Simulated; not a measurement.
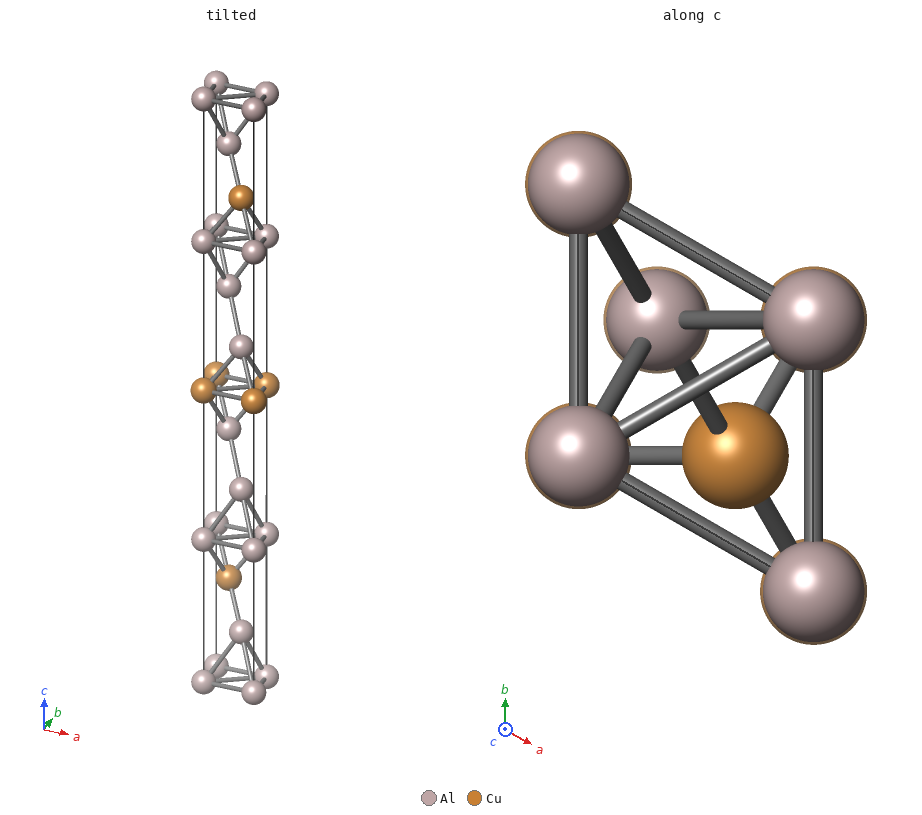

The structure above is drawn in ball-and-stick style and viewed slightly off an axis and along the c axis. The edges of the conventional unit cell are marked. Cell: a = 2.86 Å, b = 2.86 Å, c = 25.82 Å, α = 90.00°, β = 90.00°, γ = 120.00°.

The cell started as a structure type filled with these elements by a generator (whether the compound takes this form wasn't checked). Earlier steps of the study may have refined or changed the cell and positions. A calculation with the program used it as input.

Q: In words:

A: Formula: Al₃Cu. It belongs to space group R-3m (No. 166) and has a rhombohedral (trigonal R) lattice. The cell comprises 3 formula units: 9 Al, 3 Cu. The neighbours of Cu are six Al and six Cu in a distorted cuboctahedral arrangement (about 2.6 Å to Al, 2.9 Å to Cu). Al takes two kinds of site: 6c with nine Al and three Cu in a distorted cuboctahedral arrangement (about 2.8 Å to Al, 2.6 Å to Cu); 3a with twelve Al in a cuboctahedral arrangement at about 2.8 Å. The bonds build a three-dimensional framework.

Method used: unnamed code, DFT PBE, scalar-relativistic, plane waves, PAW. It ran with wavefunction cutoff 420 eV, k-points about 0.14 Å⁻¹ apart, Gaussian smearing of 0.1 eV, no spin polarisation.

Q: What does the calculation say: metal or gapped?

A: A metal: bands cross the Fermi level.

Q: List the Bader charges.

A: Al -0.07 to +0.48 e; Cu -0.89 e.

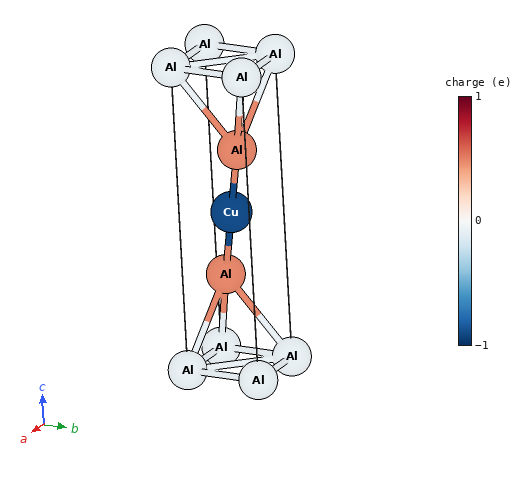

The atoms coloured by those charges. The run's cell of 4 atoms is drawn in a reduced setting, so axes and origin can differ from the first picture.

Q: Is the structure in equilibrium?

A: Yes. All forces vanish to within 0.01 eV/Å. The pressure is 0.0 GPa, close to zero.

Run time: the PBE single point behind this (4 atoms in its input) needed 5.4 min of wall time on one thread of Intel Xeon at 2.5 GHz (Skylake/Cascade Lake), with a peak memory of 1.2 GiB. Command: `dft run input.yaml --threads 1 --pin off --max-ram 2560MiB --backend cpu --events-out ev --progress --plain --runs-dir out`. The host was shared with other jobs. The program was a development build.
